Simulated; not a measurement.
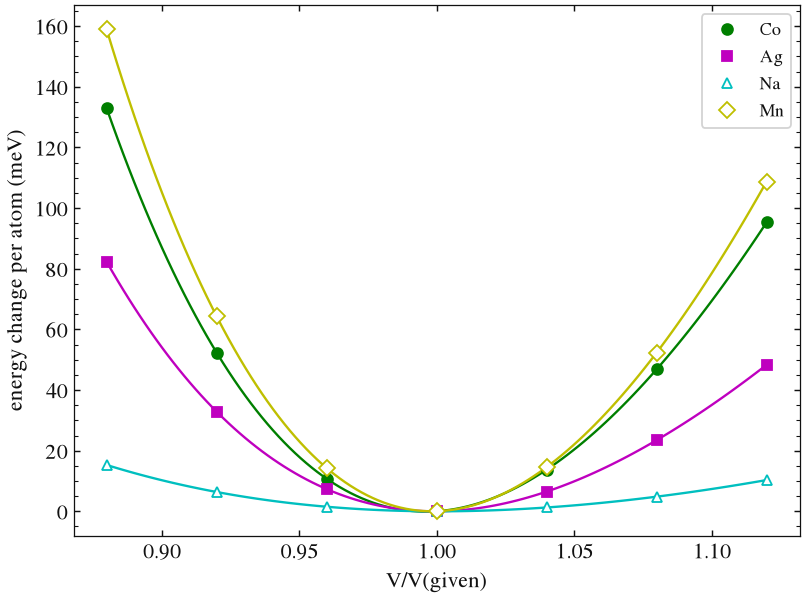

Plotted: energy change per atom against V/V(given), with one curve for each element, for Ag, Co, Mn and Na (all in space group P6_3/mmc (No. 194)).

Computed with an electronic-structure code: plane-wave DFT, scalar-relativistic PAW made under PBE with cores redone for the functional, no dispersion; the given relaxed cell is scaled uniformly, energy at zero smearing counts from the unscaled cell, pressure at the given Fermi-Dirac smearing is positive in compression. Level: RPBE, no spin polarisation.

```tsv
setting	value
wave cutoff	420 eV
smearing width	0.1 eV
```

Settings that differ: Co: k mesh 24×24×13; Ag: k mesh 14×14×8; Na: k mesh 11×11×6; Mn: k mesh 24×24×13; V(given) differs: Co 10.62 Å³/atom, Ag 18.75 Å³/atom, Na 39.55 Å³/atom, Mn 10.94 Å³/atom.

Question: Order the curves by fitted bulk modulus, smallest first.

Answer: Na 7, Ag 74, Co 234, Mn 264 GPa.

Limits of the calculation: held non-magnetic: a magnetic state may lie lower (Co, Mn).

Timing: 28 timed runs behind this (RPBE equation of state; inputs of 2 atoms) took 1.2 to 7.5 s of wall time each (median 3.2 s), on 2 to 4 threads of Arm Neoverse V2 (where recorded). Some hosts were shared with other jobs. The program was a development build.
